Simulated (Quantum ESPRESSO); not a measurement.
## Single-point calculation, with input and output: GaP (part 2 of 2)

GaP (2 atoms in the cell); Kohn-Sham DFT of a periodic cell, PBEsol, PseudoDojo 0.4.1 SR PBEsol standard, no spin polarisation (Quantum ESPRESSO 7.5); cutoff 1088.45 eV, 8×8×8 k-mesh, Gaussian smearing of 0.01 eV. 

Geometry of the input (Å; fractional positions):
```
0.0000  2.8293  2.6542
2.8293  0.0000  2.6542
2.8293  2.8293  0.0000
Ga 0.0000  0.0000  0.0000
P  0.2500  0.2500  0.2500
```

What the program printed, continued
```
    -7.6692  -7.5820  -7.5733  -7.5192  -7.5101  -3.2607   0.6626   4.7283
     5.7033   9.2769  11.1922  12.3680  14.7640  16.7648  18.0484

          k =-0.1714-0.3428 0.3654 (  3463 PWs)   bands (ev):

    -7.6661  -7.5826  -7.5754  -7.5208  -7.5097  -3.4017   0.9178   4.5960
     5.9443   9.3171  11.4088  12.1387  14.4994  16.3663  17.0779

          k =-0.0857-0.2571 0.2740 (  3468 PWs)   bands (ev):

    -7.6499  -7.5861  -7.5822  -7.5235  -7.5121  -4.1196   2.3782   4.8270
     6.3526   9.5539  11.5067  11.8464  13.0762  15.1582  17.1474

          k = 0.0000-0.1714 0.1827 (  3470 PWs)   bands (ev):

    -7.6281  -7.5929  -7.5917  -7.5230  -7.5153  -4.7489   4.1141   5.5421
     6.7329   9.6189  10.8265  11.3248  12.3904  15.0955  16.3256

          k = 0.3428 0.0000 0.0000 (  3467 PWs)   bands (ev):

    -7.6577  -7.5771  -7.5717  -7.5304  -7.5111  -4.3119   3.1111   5.3577
     5.5015   9.2082  10.3853  13.0294  13.8352  14.1611  17.4912

          k = 0.4285 0.0857-0.0913 (  3457 PWs)   bands (ev):

    -7.6721  -7.5701  -7.5641  -7.5327  -7.5087  -3.7286   1.9348   4.6541
     5.1387   9.3216  10.4907  13.0994  14.2082  16.1289  18.0597

          k =-0.1714-0.5142 0.5481 (  3461 PWs)   bands (ev):

    -7.6777  -7.5713  -7.5614  -7.5287  -7.5097  -3.0581   0.8865   3.7652
     5.1254   9.4225  11.7307  13.0916  14.0629  17.0435  18.3211

          k =-0.0857-0.4285 0.4567 (  3464 PWs)   bands (ev):

    -7.6744  -7.5755  -7.5642  -7.5236  -7.5133  -2.9059   0.7263   3.3061
     5.4079   9.6735  12.1671  13.3604  14.3371  15.7650  16.6749

          k = 0.0000-0.3428 0.3654 (  3463 PWs)   bands (ev):

    -7.6641  -7.5799  -7.5726  -7.5240  -7.5127  -3.4722   1.5498   3.5692
     5.8952  10.0226  12.0523  12.6540  13.0722  15.2280  17.8559

          k = 0.5142 0.0000-0.0000 (  3473 PWs)   bands (ev):

    -7.6873  -7.5585  -7.5522  -7.5406  -7.5052  -3.2879   1.2157   4.7159
     4.7909   8.6942   9.4370  14.9780  15.9653  16.0524  18.4725

          k =-0.0857-0.5999 0.6394 (  3469 PWs)   bands (ev):

    -7.6917  -7.5573  -7.5495  -7.5396  -7.5053  -2.7522   0.5254   4.0102
     4.6780   8.9198   9.8710  14.9922  16.0034  17.3383  18.5259

          k =-0.0000-0.5142 0.5481 (  3474 PWs)   bands (ev):

    -7.6850  -7.5654  -7.5538  -7.5323  -7.5100  -2.5636   0.4389   3.1630
     4.9173   9.2001  11.7592  14.4676  14.8802  15.9413  17.3221

          k =-0.6856 0.0000 0.0000 (  3480 PWs)   bands (ev):

    -7.6985  -7.5513  -7.5452  -7.5434  -7.5028  -2.5702   0.1979   4.4953
     4.5344   8.6627   8.8644  16.8157  16.8786  17.2650  18.8509

          k = 0.0000 0.0000 0.1827 (  3463 PWs)   bands (ev):

    -7.6148  -7.5977  -7.5977  -7.5244  -7.5151  -4.9832   5.4387   6.1580
     6.1580   9.4967  10.2051  11.6780  11.6780  15.5161  16.2556

          k = 0.1714 0.1714 0.0000 (  3487 PWs)   bands (ev):

    -7.6294  -7.5969  -7.5851  -7.5195  -7.5183  -4.7751   4.1325   5.8248
     6.4721   9.5519  11.2650  11.3214  12.1305  14.7105  15.9078

          k = 0.2571 0.2571-0.0913 (  3480 PWs)   bands (ev):

    -7.6495  -7.5876  -7.5794  -7.5181  -7.5175  -4.1618   2.4539   5.1460
     6.0123   9.4411  11.6928  11.8395  13.0968  14.9331  16.8099

          k =-0.3428-0.3428 0.5481 (  3469 PWs)   bands (ev):

    -7.6658  -7.5809  -7.5764  -7.5197  -7.5111  -3.4307   0.9838   4.9628
     5.5546   9.1466  11.6594  11.8326  14.7220  16.5031  16.9961

          k =-0.2571-0.2571 0.4567 (  3462 PWs)   bands (ev):

    -7.6698  -7.5790  -7.5763  -7.5238  -7.5061  -3.2254   0.6596   5.0942
     5.3060   9.0724  11.5501  11.9956  14.2929  16.7658  18.6533

          k =-0.1714-0.1714 0.3654 (  3470 PWs)   bands (ev):

    -7.6589  -7.5813  -7.5800  -7.5279  -7.5070  -3.8362   1.8224   5.3421
     5.4473   9.2466  11.2983  12.2716  13.0327  16.4084  17.5278

          k =-0.0857-0.0857 0.2740 (  3491 PWs)   bands (ev):

    -7.6372  -7.5885  -7.5881  -7.5280  -7.5113  -4.5413   3.6762   5.6593
     5.8773   9.4656  10.5414  12.2875  12.6222  15.1527  16.4870

          k = 0.3428 0.1714-0.0000 (  3463 PWs)   bands (ev):

    -7.6563  -7.5814  -7.5736  -7.5261  -7.5127  -4.1021   2.6094   4.8325
     5.5771  10.1116  10.7006  12.0307  13.4802  15.0981  17.3510

          k =-0.2571-0.4285 0.6394 (  3472 PWs)   bands (ev):

    -7.6688  -7.5776  -7.5673  -7.5255  -7.5117  -3.3978   1.3747   4.1630
     5.1595  10.0633  11.0724  12.4891  14.0175  16.0513  17.6567

          k =-0.1714-0.3428 0.5481 (  3457 PWs)   bands (ev):

    -7.6744  -7.5770  -7.5651  -7.5270  -7.5087  -2.9340   0.6876   3.8675
     5.0775   9.9074  11.0522  13.1156  14.4848  15.4652  18.7150

          k =-0.0857-0.2571 0.4567 (  3460 PWs)   bands (ev):

    -7.6702  -7.5777  -7.5683  -7.5313  -7.5063  -3.3040   1.3284   3.8964
     5.3643   9.8945  11.1490  12.1599  13.9020  16.4322  18.3520

          k = 0.0000-0.1714 0.3654 (  3470 PWs)   bands (ev):

    -7.6562  -7.5813  -7.5772  -7.5320  -7.5076  -4.0089   2.6420   4.4645
     5.7500   9.7204  10.6214  12.3213  13.3455  15.3822  17.7639

          k = 0.3428 0.0000 0.1827 (  3462 PWs)   bands (ev):

    -7.6570  -7.5796  -7.5757  -7.5260  -7.5124  -4.0838   2.5315   4.6079
     5.7843  10.2744  10.9157  12.2810  12.9251  15.2161  17.8995

          k =-0.1714-0.5142 0.7308 (  3459 PWs)   bands (ev):

    -7.6815  -7.5674  -7.5552  -7.5346  -7.5079  -3.1405   1.1360   4.1852
     4.5648   9.7880  10.3170  12.7460  15.8409  16.4094  18.4055

          k =-0.0857-0.4285 0.6394 (  3466 PWs)   bands (ev):

    -7.6823  -7.5711  -7.5528  -7.5322  -7.5096  -2.6286   0.6090   3.4018
     4.4948  10.0721  11.5907  12.5470  14.3333  16.5075  19.1966

          k = 0.0000-0.3428 0.5481 (  3464 PWs)   bands (ev):

    -7.6779  -7.5753  -7.5571  -7.5316  -7.5090  -2.7367   0.8174   3.1205
     4.8795  10.3557  11.7863  11.9130  14.8652  15.8201  17.6936

          k =-0.2571 0.5999-0.4567 (  3461 PWs)   bands (ev):

    -7.6690  -7.5770  -7.5688  -7.5233  -7.5129  -3.3825   1.2775   3.9228
     5.3428  10.4527  11.4320  12.7007  13.5469  16.0669  18.0301

          k =-0.1714 0.6856-0.5481 (  3466 PWs)   bands (ev):

    -7.6815  -7.5636  -7.5594  -7.5334  -7.5084  -3.1389   1.0894   4.0257
     4.6172   9.9432  10.4599  13.6868  14.9940  16.4902  19.0532

          k =-0.6856 0.1714 0.0000 (  3462 PWs)   bands (ev):

    -7.6911  -7.5615  -7.5482  -7.5369  -7.5064  -2.5028   0.3193   4.0328
     4.1126   9.7126   9.8790  14.5595  14.5951  18.2056  18.9420

          k =-0.1714 0.5142-0.3654 (  3468 PWs)   bands (ev):

    -7.6734  -7.5769  -7.5662  -7.5175  -7.5170  -2.9681   0.6288   3.7250
     5.1527  10.4583  11.3401  13.1557  14.6003  16.0129  18.2585

          k =-0.0857 0.5999-0.4567 (  3458 PWs)   bands (ev):

    -7.6815  -7.5672  -7.5573  -7.5281  -7.5127  -2.6587   0.5557   3.3469
     4.4093  10.3661  11.9165  13.4452  15.0163  15.9551  18.2360

          k =-0.6856 0.0000 0.1827 (  3462 PWs)   bands (ev):

    -7.6907  -7.5549  -7.5540  -7.5368  -7.5073  -2.5201   0.3079   3.9755
     4.0226   9.8663  10.0481  15.4878  15.7320  17.2027  18.0247

          k = 0.0000 0.5142-0.3654 (  3463 PWs)   bands (ev):

    -7.6763  -7.5725  -7.5608  -7.5216  -7.5177  -2.8082   0.7497   3.1797
     4.7332  10.7537  12.4601  12.8215  14.9112  15.2365  16.9593

          k = 0.0000 0.0000 0.3654 (  3466 PWs)   bands (ev):

    -7.6557  -7.5775  -7.5775  -7.5361  -7.5070  -4.2071   3.4339   5.1137
     5.1137   8.6901  10.4806  13.4446  13.4446  14.8016  17.0333

          k =-0.3428-0.3428 0.7308 (  3479 PWs)   bands (ev):

    -7.6634  -7.5761  -7.5750  -7.5217  -7.5158  -3.5257   1.6957   3.8915
     5.5026   9.5834  12.5364  12.6199  13.0730  14.9783  16.9974

          k =-0.2571-0.2571 0.6394 (  3461 PWs)   bands (ev):

    -7.6755  -7.5710  -7.5672  -7.5292  -7.5092  -2.8972   0.8650   3.5918
     4.9944   9.1796  12.3551  13.2504  14.0283  15.6676  16.3763

          k =-0.1714-0.1714 0.5481 (  3460 PWs)   bands (ev):

    -7.6802  -7.5679  -7.5646  -7.5368  -7.5031  -2.9376   0.9858   3.9262
     4.7216   8.9763  11.3206  13.2849  13.6368  17.5127  18.4890

          k =-0.0857-0.0857 0.4567 (  3461 PWs)   bands (ev):

    -7.6733  -7.5690  -7.5681  -7.5401  -7.5030  -3.5892   2.1470   4.5554
     4.7643   8.8129  10.2631  13.4876  13.9041  16.5159  17.9988

          k =-0.1714-0.3428 0.7308 (  3467 PWs)   bands (ev):

    -7.6777  -7.5737  -7.5579  -7.5308  -7.5103  -2.7829   0.9065   3.3938
     4.5352   9.9855  12.1651  12.3879  14.2711  15.7053  17.1682

          k =-0.0857-0.2571 0.6394 (  3456 PWs)   bands (ev):

    -7.6846  -7.5689  -7.5545  -7.5376  -7.5049  -2.5366   0.7386   3.3671
     4.2553   9.6272  11.2057  12.8426  14.8368  16.3849  18.8685

          k = 0.0000-0.1714 0.5481 (  3451 PWs)   bands (ev):

    -7.6845  -7.5658  -7.5578  -7.5423  -7.5015  -2.9763   1.3334   3.7914
     4.4954   9.2243   9.9851  13.2013  15.5272  16.8073  19.0006

          k =-0.6856 0.3428 0.0000 (  3470 PWs)   bands (ev):

    -7.6840  -7.5716  -7.5505  -7.5345  -7.5081  -2.3782   0.5530   3.5279
     3.6817  11.2307  11.2561  12.5420  12.7725  18.2452  18.7218

          k =-0.6856 0.0000 0.3654 (  3460 PWs)   bands (ev):

    -7.6815  -7.5678  -7.5551  -7.5261  -7.5157  -2.4682   0.4360   3.5063
     3.6495  11.8697  11.9189  13.3915  13.4415  17.2826  17.8062

          k = 0.0000 0.0000 0.5481 (  3446 PWs)   bands (ev):

    -7.6906  -7.5564  -7.5564  -7.5491  -7.4988  -3.0867   1.6031   4.3572
     4.3572   8.1243   9.1900  15.4869  15.4869  16.5216  18.1838

          k =-0.1714-0.1714 0.7308 (  3451 PWs)   bands (ev):

    -7.6886  -7.5622  -7.5557  -7.5407  -7.5034  -2.4434   0.6947   3.1950
     4.4921   8.6819  11.0731  14.8650  14.9464  15.8676  16.9929

          k =-0.0857-0.0857 0.6394 (  3441 PWs)   bands (ev):

    -7.6963  -7.5557  -7.5519  -7.5478  -7.4982  -2.5404   0.8636   3.7677
     4.2583   8.4154   9.3144  15.4385  15.6995  17.7461  18.5997

          k =-0.6856 0.5142 0.0000 (  3444 PWs)   bands (ev):

    -7.6955  -7.5580  -7.5528  -7.5434  -7.4998  -2.3187   0.6239   3.7233
     3.8171   9.2489   9.2913  15.1504  15.1596  18.0361  18.5443

          k = 0.0000 0.0000-0.7308 (  3410 PWs)   bands (ev):

    -7.7038  -7.5548  -7.5474  -7.5474  -7.4954  -2.3150   0.5956   4.0892
     4.0892   8.2636   8.2723  17.0312  17.0312  17.8536  19.5030

     the Fermi energy is     7.6125 ev

!    total energy              =    -166.60045441 Ry
     estimated scf accuracy    <          3.3E-11 Ry
     smearing contrib. (-TS)   =      -0.00000000 Ry
     internal energy E=F+TS    =    -166.60045441 Ry

     The total energy is F=E-TS. E is the sum of the following terms:
     one-electron contribution =     -79.15921241 Ry
     hartree contribution      =      52.99988506 Ry
     xc contribution           =     -45.47142062 Ry
     ewald contribution        =     -94.96970645 Ry

     convergence has been achieved in   9 iterations

     Forces acting on atoms (cartesian axes, Ry/au):

     atom    1 type  1   force =     0.00000000   -0.00000000   -0.00000000
     atom    2 type  2   force =    -0.00000000    0.00000000    0.00000000

     Total force =     0.000000     Total SCF correction =     0.000000

     Computing stress (Cartesian axis) and pressure

          total   stress  (Ry/bohr**3)                   (kbar)     P=      -41.81
  -0.00037900   0.00000000  -0.00000000          -55.75        0.00       -0.00
   0.00000000  -0.00037900   0.00000000            0.00      -55.75        0.00
  -0.00000000   0.00000000  -0.00009469           -0.00        0.00      -13.93

=------------------------------------------------------------------------------=
   JOB DONE.
=------------------------------------------------------------------------------=
```

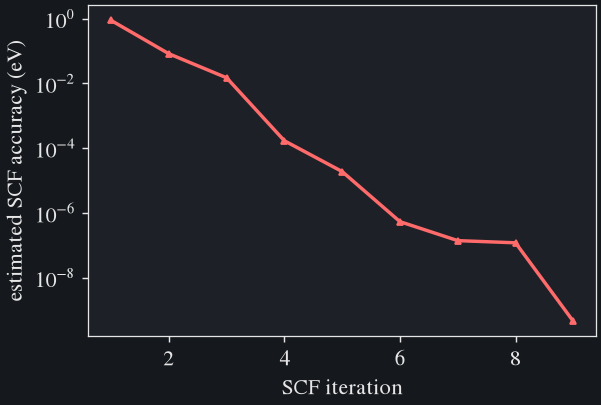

*Convergence of the self-consistent field: estimated SCF accuracy against the iteration.*

The field takes 9 iterations in all.

Cost: the PBEsol single point behind this (2 atoms in its input) took 68 s (wall time) on one thread of Intel Xeon Platinum 8375C (Ice Lake). Command: `OMP_NUM_THREADS=1 pw.x -in pw.in > pw.out`. The host was shared with other jobs, which can slow a run.
